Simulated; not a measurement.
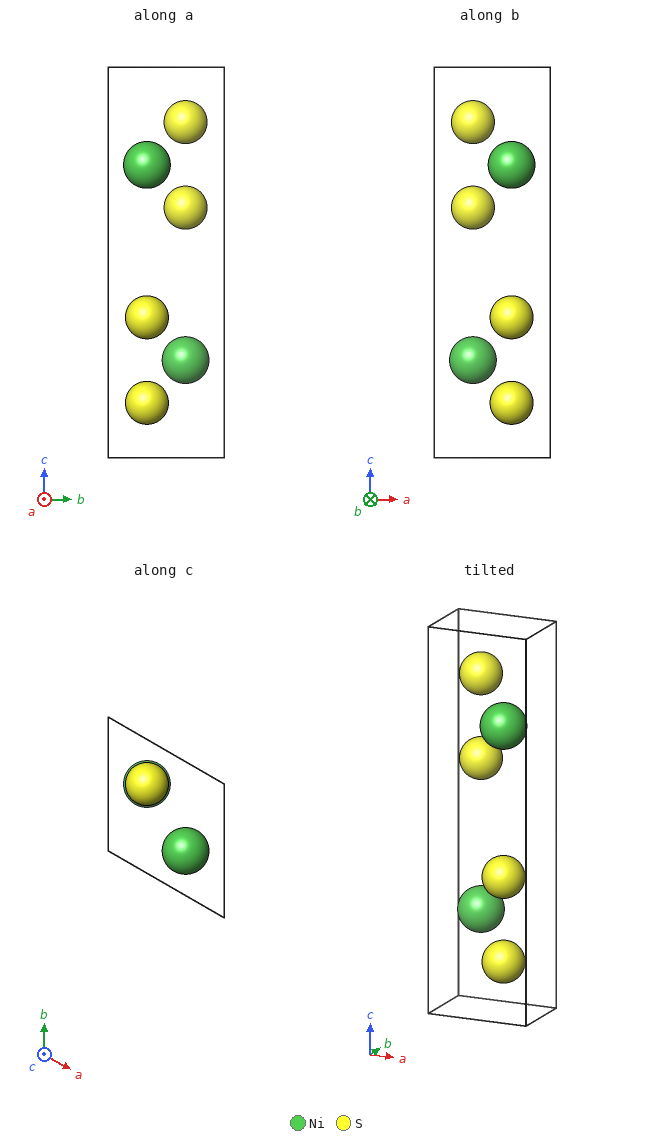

An orthographic spheres-only view of the structure, along the a axis, along the b axis, along the c axis and slightly off an axis. The frame is the conventional unit cell; atoms at its boundary are shown with their periodic copies.

Lattice parameters: a = 3.4377 Å, b = 3.4377 Å, c = 10.0311 Å, α = 90.000°, β = 90.000°, γ = 120.000°.

Express the structure as a CIF in P1 with every atom of the cell, with free fractional coordinates to two decimals.

Answer.
```cif
data_structure
_symmetry_space_group_name_H-M 'P 1'
_symmetry_Int_Tables_number 1
_cell_length_a 3.4377
_cell_length_b 3.4377
_cell_length_c 10.0311
_cell_angle_alpha 90.000
_cell_angle_beta 90.000
_cell_angle_gamma 120.000
_cell_volume 102.67
loop_
_atom_site_label
_atom_site_type_symbol
_atom_site_fract_x
_atom_site_fract_y
_atom_site_fract_z
_atom_site_occupancy
Ni1 Ni 0.3333 0.6667 0.25 1
Ni2 Ni 0.6667 0.3333 0.75 1
S1 S 0.6667 0.3333 0.36 1
S2 S 0.6667 0.3333 0.14 1
S3 S 0.3333 0.6667 0.86 1
S4 S 0.3333 0.6667 0.64 1
```

It goes back to a structure type filled with these elements by a generator (whether the compound takes this form wasn't checked). The picture shows the end point of a geometry optimisation with DFT, r2SCAN+rVV10, plane waves, PAW.

The r2SCAN+rVV10 relaxation behind this (6 atoms in its input) took 2.8 min (wall time) on 2 threads of Arm Neoverse N1, with a peak memory of 0.83 GiB. Command: `dft run input.yaml --threads 2 --pin off --max-ram 2211MiB --backend cpu --events-out ev --progress --plain --runs-dir out`. The host was shared, and the program was a development build.
